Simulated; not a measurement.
# Thickness series of a Co/BN/Co junction, part 2 of 9

How fast does the current through Co/BN/Co fall with each added layer? Both electrodes are Co hcp(0001); the barrier is BN zinc blende(111) (whole bilayers). In the first transport cell, after relaxation, the nearest pair of electrode and barrier is Co–N at 1.96 Å, along the normal, at the lower face and Co–B at 2.44 Å, at a slant, at the upper one. All share a net of side 2.528 Å, which strains the lower electrode by +1.5 % and the barrier by -1.5 %, against typed lattice constants near PBE's. The first steps treat the bulk electrodes alone.

PBE DFT, plane waves, PAW files (the session's first sound run).

So far: Set-up; Layer spacing of the electrode.

### Step 3. Relaxation

System of this step: Co/BN/Co. The cell holds 16 atoms: 8 Co, 4 N and 4 B. Cell: a = 2.528 Å, b = 2.528 Å, c = 38.443 Å, α = 90.0°, β = 90.0°, γ = 120.0°. Vacuum lies along c.

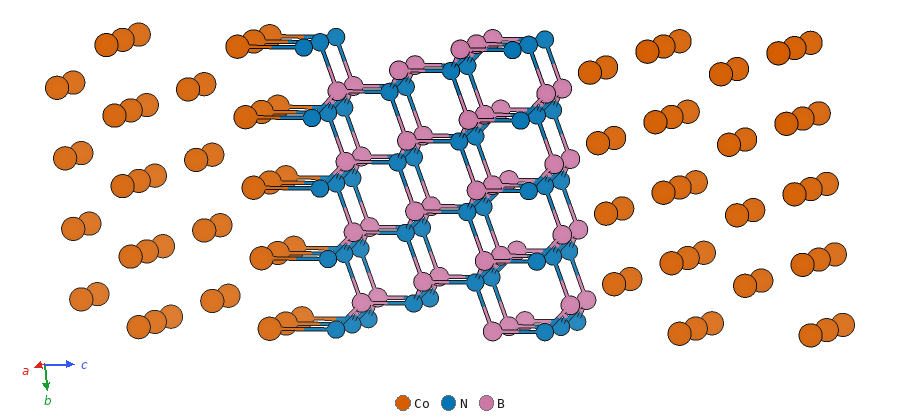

The cell of this step (cobalt orange, nitrogen blue, boron pink). 2×4×1 cells are drawn. Some periodic images of atoms are drawn too.

The starting distances are typed guesses, too rough for a quantity that is exponential in distance. A short slab in vacuum serves: only the barrier and the layers next to it are taken over, and later cells can add or drop layers in the barrier's middle. The dipole correction removes the field that unlike faces would set up across the vacuum.

File input.yaml:

```yaml
crystal:
  lattice:
    - [2.528, 0.0, 0.0]
    - [-1.264, 2.1893122208, 0.0]
    - [0.0, 0.0, 38.4428858813]
  atoms:
    - { symbol: Co, position: [0.33333333, 0.66666667, 0.2081009221], spin: 1.7 }
    - { symbol: Co, position: [0.0, 0.0, 0.259956402], spin: 1.7 }
    - { symbol: Co, position: [0.33333333, 0.66666667, 0.311811882], spin: 1.7 }
    - { symbol: Co, position: [0.0, 0.0, 0.3636673619], spin: 1.7 }
    - { symbol: "N", position: [0.0, 0.0, 0.4162128447] }
    - { symbol: B, position: [0.33333333, 0.66666667, 0.4299862394] }
    - { symbol: "N", position: [0.33333333, 0.66666667, 0.4713064235] }
    - { symbol: B, position: [0.66666667, 0.33333333, 0.4850798182] }
    - { symbol: "N", position: [0.66666667, 0.33333333, 0.5264000023] }
    - { symbol: B, position: [0.0, 0.0, 0.540173397] }
    - { symbol: "N", position: [0.0, 0.0, 0.581493581] }
    - { symbol: B, position: [0.33333333, 0.66666667, 0.5952669757] }
    - { symbol: Co, position: [0.66666667, 0.33333333, 0.6363326381], spin: 1.7 }
    - { symbol: Co, position: [0.0, 0.0, 0.688188118], spin: 1.7 }
    - { symbol: Co, position: [0.66666667, 0.33333333, 0.740043598], spin: 1.7 }
    - { symbol: Co, position: [0.0, 0.0, 0.7918990779], spin: 1.7 }
magnetization:
  spin_polarized: true
kpoints:
  mp_grid: { grid: [12, 12, 1] }
scf:
  occupations: { method: fermi_dirac, width: 0.1 }
  max_iter: 150
hamiltonian:
  xc: pbe
efield:
  axis: 3
  dipole_correction: true
relax:
  f_tol: 0.04
  max_steps: 60
output:
  forces: true
```

On the command line:

```sh
dft run input.yaml --threads 4 --pin off --max-ram 12288MiB --backend cpu --events-out ev --progress --plain --runs-dir out
```

Numbers of over 12 decimals in the logs are rounded to 6 here.

What it wrote:

```text
[...]
Crystal: 16 atoms, lattice volume = 212.765 Å³
Basis set: ecut = 420 eV, 4191 PW (Γ), exchange–correlation on 36×36×540 points (8 copies of the dense FFT grid, shifted against one another)
Bands: 109, of which v1, the nominal top of the filled ones, is band 84 counted from 1 (83 counted from 0)
Symmetry: 6 space group operations
k-points: 19 of 144 (time reversal used)
[...]
Starting moments: Σ|m| = 13.6 μB on 8 of 16 sites
[...]
SCF iter   1: F=—  HF=-43174.802156 eV  |F-HF|=—  |Δ(HF+E_count)|=         —  Δρ=7.09e-2 (↑4.45e-2 ↓7.09e-2)  dr2=3.67e1  dr2_m=1.20e0  M=13.541 μB ∫|m|=13.948 μB  β_m=1.00  ethr=3.10e-3  p=0.000 e·Å  D=1.24e-9 V/Å  ΔV_dip=-0.00 eV  dr2_dipole=2.59e-1  V_vac-E_F(+/−)=7.69/7.69 eV  ⟨swp⟩=7.4  Hψ=17809  notcnv=0  defer=185
[...]
efield: sawtooth ramp at fractional position 0.9500 (placed from the atoms, in the widest stretch of the axis that holds none; the zero of the levels goes with the place), width 0.1000; the density the first Hamiltonian is built on has a dipole p = 0.000 e·Å; the dipole correction subtracts the counter field D = 1.24e-9 V/Å, which shifts the + side's vacuum level by -0.00 eV against the − side's; the planar-averaged density in the ramp window peaks in size at 1.7e-5 e/Å³
[...]
spin=Collinear: LDOS preconditioning applied to the charge; magnetization (m = ρ↑ − ρ↓) channel mixes plain (no charge-response kernel on spin).
SCF iter   2: F=—  HF=-43170.494424 eV  |F-HF|=—  |Δ(HF+E_count)|=    4.31e0  Δρ=2.46e-2 (↑2.38e-2 ↓2.46e-2)  dr2=1.11e1  dr2_m=1.31e-1  M=13.560 μB ∫|m|=14.428 μB  β_m=0.38  ethr=3.10e-3  p=-0.001 e·Å  D=-1.05e-3 V/Å  ΔV_dip=0.04 eV  dr2_dipole=9.25e-4  V_vac-E_F(+/−)=6.57/6.53 eV  ⟨swp⟩=2.4  Hψ=7375  notcnv=0  defer=332
density mixer auto → msr1: a metal under ldos (density of states about μ 2.42 of a free-electron gas's, 32 screened modes)
SCF iter   3: F=—  HF=-43172.707905 eV  |F-HF|=—  |Δ(HF+E_count)|=    2.21e0  Δρ=1.39e-2 (↑1.39e-2 ↓1.17e-2)  dr2=3.29e0  dr2_m=4.29e-2  M=13.425 μB ∫|m|=14.580 μB  β_m=0.42  ethr=3.10e-3  p=-0.002 e·Å  D=-1.46e-3 V/Å  ΔV_dip=0.06 eV  dr2_dipole=1.61e-2  V_vac-E_F(+/−)=5.76/5.70 eV  ⟨swp⟩=2.6  Hψ=6920  notcnv=0  defer=345
[...]
SCF iter  13: F=-43174.029942 eV  HF=-43174.029968 eV  |F-HF|=2.61e-5  |Δ(HF+E_count)|=   1.19e-5  Δρ=5.36e-5 (↑4.31e-5 ↓5.36e-5)  dr2=2.59e-5  dr2_m=6.75e-7  M=12.793 μB ∫|m|=14.072 μB  ethr=2.38e-8  p=-0.000 e·Å  D=-3.39e-4 V/Å  ΔV_dip=0.01 eV  dr2_dipole=2.14e-6  V_vac-E_F(+/−)=4.92/4.91 eV  ⟨swp⟩=3.1  Hψ=14677  notcnv=0
SCF 1 converged in 13 iterations: F = -43174.029942 eV  dr2 = 2.59e-5
[...]
relax step   1: F+E_penalty+E_count = -43174.02994175 eV  Δ(F+E_penalty+E_count) = +0.000e0 eV  max|allowed force component| = 2.315e0 eV/Å  Δτ_max = 0.0000 Å  (13 SCF iters, dr2 threshold 4.00e-5 eV, accepted)
[...]
SCF iter   1: F=—  HF=-43174.322497 eV  |F-HF|=—  |Δ(HF+E_count)|=         —  Δρ=8.96e-3 (↑7.86e-3 ↓8.96e-3)  dr2=4.17e-1  dr2_m=9.95e-2  M=12.720 μB ∫|m|=14.014 μB  β_m=1.00  ethr=2.69e-4  p=-0.000 e·Å  D=-3.39e-4 V/Å  ΔV_dip=0.01 eV  dr2_dipole=4.68e-1  V_vac-E_F(+/−)=4.92/4.91 eV  ⟨swp⟩=1.4  Hψ=14635  notcnv=0  defer=358
efield: sawtooth ramp at fractional position 0.9500 (handed on by an earlier solve), width 0.1000; the density the first Hamiltonian is built on has a dipole p = -0.000 e·Å; the dipole correction subtracts the counter field D = -3.39e-4 V/Å, which shifts the + side's vacuum level by +0.01 eV against the − side's; the planar-averaged density in the ramp window peaks in size at 1.2e-5 e/Å³
[...]
SCF iter   2: F=—  HF=-43174.321623 eV  |F-HF|=—  |Δ(HF+E_count)|=   8.73e-4  Δρ=3.22e-3 (↑3.22e-3 ↓3.02e-3)  dr2=1.72e-1  dr2_m=2.68e-3  M=12.693 μB ∫|m|=13.997 μB  β_m=0.34  ethr=2.48e-4  p=-0.002 e·Å  D=-1.68e-3 V/Å  ΔV_dip=0.06 eV  dr2_dipole=1.90e-1  V_vac-E_F(+/−)=4.94/4.87 eV  ⟨swp⟩=1.9  Hψ=5237  notcnv=0  defer=363
[...]
SCF iter   9: F=-43174.316475 eV  HF=-43174.316507 eV  |F-HF|=3.17e-5  |Δ(HF+E_count)|=   2.89e-6  Δρ=6.60e-5 (↑4.12e-5 ↓6.60e-5)  dr2=3.37e-5  dr2_m=1.13e-6  M=12.677 μB ∫|m|=13.986 μB  ethr=1.37e-8  p=-0.000 e·Å  D=-3.63e-4 V/Å  ΔV_dip=0.01 eV  dr2_dipole=5.62e-10  V_vac-E_F(+/−)=4.92/4.90 eV  ⟨swp⟩=2.8  Hψ=14834  notcnv=0
SCF 2 converged in 9 iterations: F = -43174.316475 eV  dr2 = 3.37e-5
relax step   2: F+E_penalty+E_count = -43174.31647498 eV  Δ(F+E_penalty+E_count) = -2.865e-1 eV  max|allowed force component| = 1.467e0 eV/Å  Δτ_max = 0.0764 Å  (9 SCF iters, dr2 threshold 1.00e-4 eV, accepted)
[...]
SCF iter  10: F=-43174.503831 eV  HF=-43174.503846 eV  |F-HF|=1.48e-5  |Δ(HF+E_count)|=   7.52e-8  Δρ=4.72e-5 (↑3.04e-5 ↓4.72e-5)  dr2=1.55e-5  dr2_m=3.24e-7  M=12.632 μB ∫|m|=13.994 μB  ethr=1.25e-8  p=-0.000 e·Å  D=-2.62e-4 V/Å  ΔV_dip=0.01 eV  dr2_dipole=5.05e-9  V_vac-E_F(+/−)=4.90/4.89 eV  ⟨swp⟩=2.2  Hψ=12131  notcnv=0
SCF 3 converged in 10 iterations: F = -43174.503831 eV  dr2 = 1.55e-5
relax step   3: F+E_penalty+E_count = -43174.50383130 eV  Δ(F+E_penalty+E_count) = -1.874e-1 eV  max|allowed force component| = 6.236e-1 eV/Å  Δτ_max = 0.1397 Å  (10 SCF iters, dr2 threshold 1.00e-4 eV, accepted)
[...]
relax step   4: F+E_penalty+E_count = -43174.52217875 eV  Δ(F+E_penalty+E_count) = -1.835e-2 eV  max|allowed force component| = 8.521e-2 eV/Å  Δτ_max = 0.0699 Å  (9 SCF iters, dr2 threshold 7.02e-5 eV, accepted)
SCF iter   1: F=—  HF=-43174.522996 eV  |F-HF|=—  |Δ(HF+E_count)|=         —  Δρ=7.01e-4 (↑6.54e-4 ↓7.01e-4)  dr2=9.34e-4  dr2_m=6.62e-4  M=12.702 μB ∫|m|=14.086 μB  β_m=1.00  ethr=4.96e-5  p=-0.000 e·Å  D=-2.37e-4 V/Å  ΔV_dip=0.01 eV  dr2_dipole=1.05e-5  V_vac-E_F(+/−)=4.90/4.89 eV  ⟨swp⟩=2.6  Hψ=6949  notcnv=0  defer=356
[...]
SCF iter  11: F=-43174.522830 eV  HF=-43174.522830 eV  |F-HF|=9.63e-8  |Δ(HF+E_count)|=   1.82e-8  Δρ=2.99e-6 (↑7.80e-7 ↓2.99e-6)  dr2=8.41e-8  dr2_m=3.22e-9  M=12.705 μB ∫|m|=14.089 μB  ethr=3.39e-12  p=-0.000 e·Å  D=-2.14e-4 V/Å  ΔV_dip=0.01 eV  dr2_dipole=1.61e-8  V_vac-E_F(+/−)=4.89/4.88 eV  ⟨swp⟩=1.5  Hψ=12776  notcnv=0
SCF 5 converged in 11 iterations: F = -43174.522830 eV  dr2 = 8.41e-8
relax step   5: F+E_penalty+E_count = -43174.52283021 eV  Δ(F+E_penalty+E_count) = -6.515e-4 eV  max|allowed force component| = 2.204e-2 eV/Å  Δτ_max = 0.0084 Å  (11 SCF iters, accepted)
an SCF from antiferromagnetic starting moments (-1.82, -1.78, -1.70, -1.70, 0.00, 0.00, 0.00, 0.00, 0.00, 0.00, 0.00, 0.00, 1.70, 1.75, 1.77, 1.84 Bohr magnetons, atom by atom) was not made, so that it is not known whether that order lies lower: the deck asks for what bars it, or types moments that do (magnetization.spin_polarized, in the input reference, names some of the keys), or the run goes by scf.lower_state_search: light, the default, which as a rule tries one only behind a close that has lost an order of both signs, or on which an open d or half-filled 4f shell of a PAW file has lost a moment that was set nearer to Hund's than to what is left; [rest of the remark cut]
SCF converged after 11 iterations
Magnetization: 12.7051 μB (90.3526 up, 77.6474 down)
Absolute magnetization: 14.0935 μB (∫|ρ↑−ρ↓|, with the PAW one-centre terms)
[...]
Per-site moments (μB) at R_I (Å): [(1.796419, 1.000044), (1.761418, 1.000044), (1.602888, 1.002150), (1.319892, 0.806865), (-0.00970076, 0.631660), (0.00356238, 0.631660), (-0.00268428, 0.636087), (-0.000201843, 0.636087), (-0.00178458, 0.636116), (-0.00219344, 0.636116), (0.000229813, 0.638702), (-0.022512, 0.638702), (1.458548, 1.008121), (1.726995, 1.008948), (1.751363, 1.000645), (1.820559, 1.000645)]
Free energy (F): -43174.522830 eV
[...]
Internal energy: -43174.226988 eV  (E = F + TS)
E sigma→0 (E₀):  -43174.374909 eV
Entropy (-TS):   -0.295842 eV (-18.490 meV/atom)
Fermi energy:    8.606010 eV
Dipole field:    D = -0.000380 V/Å  (p = -0.000447 e·Å, saw-weighted, corrected)
Work function:   Φ+ = 4.8960 eV   Φ− = 4.8815 eV
Levels:          The Fermi level and band energies are counted from a zero that moves with the ramp; work functions are not
[...]
--- Forces (eV/Å), atoms counted from 1 ---
  atom   1  Co     0.00000000     0.00000000    -0.00335074
  atom   2  Co     0.00000000     0.00000000    -0.00599019
  atom   3  Co     0.00000000    -0.00000000     0.00535433
  atom   4  Co     0.00000000     0.00000000     0.01362457
  atom   5  N     -0.00000000     0.00000000    -0.01303377
  atom   6  B      0.00000000     0.00000000     0.01278725
  atom   7  N      0.00000000     0.00000000     0.00052250
  atom   8  B      0.00000000     0.00000000    -0.01543959
  atom   9  N      0.00000000    -0.00000000     0.00828102
  atom  10  B      0.00000000     0.00000000     0.00619504
  atom  11  N      0.00000000    -0.00000000     0.01448863
  atom  12  B      0.00000000     0.00000000    -0.02204106
  atom  13  Co     0.00000000    -0.00000000    -0.00270354
  atom  14  Co     0.00000000    -0.00000000    -0.00559772
  atom  15  Co     0.00000000     0.00000000     0.00248354
  atom  16  Co     0.00000000     0.00000000     0.00436073
  max |Σ_I F_I| component: 5.90e-5 eV/Å
--- Relaxed structure (5 steps of the walk, 5 accepted, 0 SCFs on fresh bases) ---
  F+E_penalty+E_count = -43174.52283021 eV   max|allowed force component| = 2.204e-2 eV/Å
  atoms:
    - { symbol: Co, position: [0.333333, 0.666667, 0.209389] }
    - { symbol: Co, position: [-2.0816681685872294e-17, -2.0672121430673422e-17, 0.259743] }
    - { symbol: Co, position: [0.333333, 0.666667, 0.312668] }
[...]
- { symbol: N, position: [-2.081668168587228e-17, -2.0672121430673394e-17, 0.414070] }
    - { symbol: B, position: [0.333333, 0.666667, 0.426121] }
    - { symbol: N, position: [0.333333, 0.666667, 0.468548] }
    - { symbol: B, position: [0.666667, 0.333333, 0.481491] }
    - { symbol: N, position: [0.666667, 0.333333, 0.523365] }
    - { symbol: B, position: [-2.0816681685872285e-17, -2.0672121430673404e-17, 0.536314] }
    - { symbol: N, position: [-2.081668168587229e-17, -2.067212143067342e-17, 0.578370] }
    - { symbol: B, position: [0.333333, 0.666667, 0.591816] }
    - { symbol: Co, position: [0.666667, 0.333333, 0.642807] }
    - { symbol: Co, position: [-2.08166816858723e-17, -2.0672121430673434e-17, 0.693862] }
    - { symbol: Co, position: [0.666667, 0.333333, 0.746882] }
[...]
```

Wall time 2.8 min (4 threads of Arm Neoverse V1, shared host); peak memory 1.2 GiB.

Step by step:

```csv
step,energy less that of the first step (eV),largest force component (eV/Å)
1,0.0000,2.3153
2,-0.2865,1.4674
3,-0.4739,0.6236
4,-0.4922,0.0852
5,-0.4929,0.0220
```

Forces are held to the 6 operations that the run works with; a distortion that breaks them can't arise in this run.

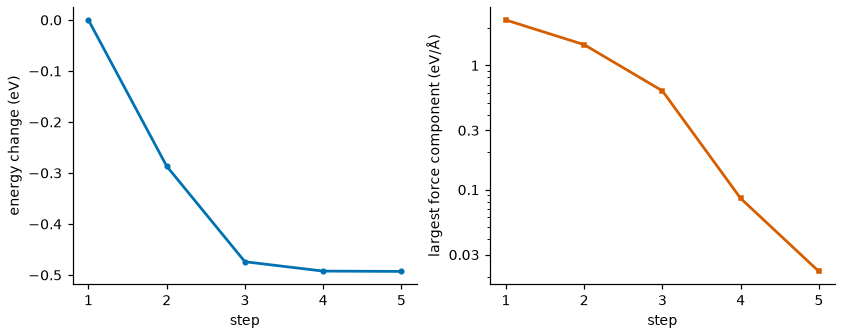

Energy and largest force along the relaxation.

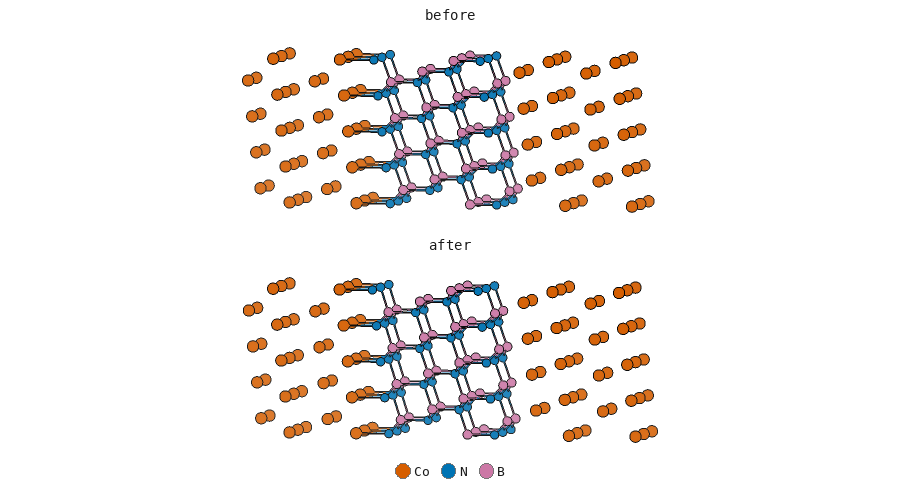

The structure before and after the relaxation, drawn at the same scale.

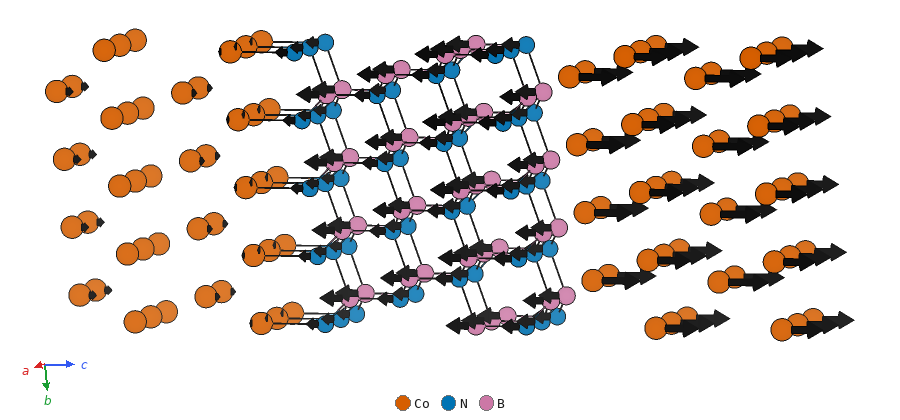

Displacements in the relaxation, exaggerated; the longest in the cell stands for 0.26 Å. 2×4×1 cells are drawn. Some periodic images of atoms are drawn too.

The atoms that moved most (Å):

```csv
atom,dx,dy,dz,length
Co15,0.000,0.000,0.263,0.263
Co13,0.000,0.000,0.249,0.249
Co14,0.000,0.000,0.218,0.218
Co16,0.000,0.000,0.207,0.207
B6,0.000,0.000,-0.149,0.149
B10,0.000,0.000,-0.148,0.148
B8,0.000,0.000,-0.138,0.138
B12,0.000,0.000,-0.133,0.133
```

Numbers from this step:

| Quantity | Value |
| --- | --- |
| free energy | -43174.5228 eV |
| Fermi energy | 8.606 eV |
| magnetization | 12.71 μB |
| absolute magnetization | 14.09 μB |
| work function, upper face | 4.896 eV |
| work function, lower face | 4.882 eV |
| dipole moment | -4.47e-4 e·Å |
| dipole field | -3.80e-4 V/Å |

The largest force component on a free atom ends at 0.022 eV/Å. The work functions of the outer faces are 4.88 and 4.90 eV.

(Part 2 of 9 ends here.)

[Logs are printed without paths, hosts, clocks, repeated set-up lines and the standing remarks that a program may print on its own settings, such as how far it seeks lower states.]

[Hosts, paths, dates, database ids (printed as entryN), source tags and the programs' standing remarks are cut or masked in the printed files.]
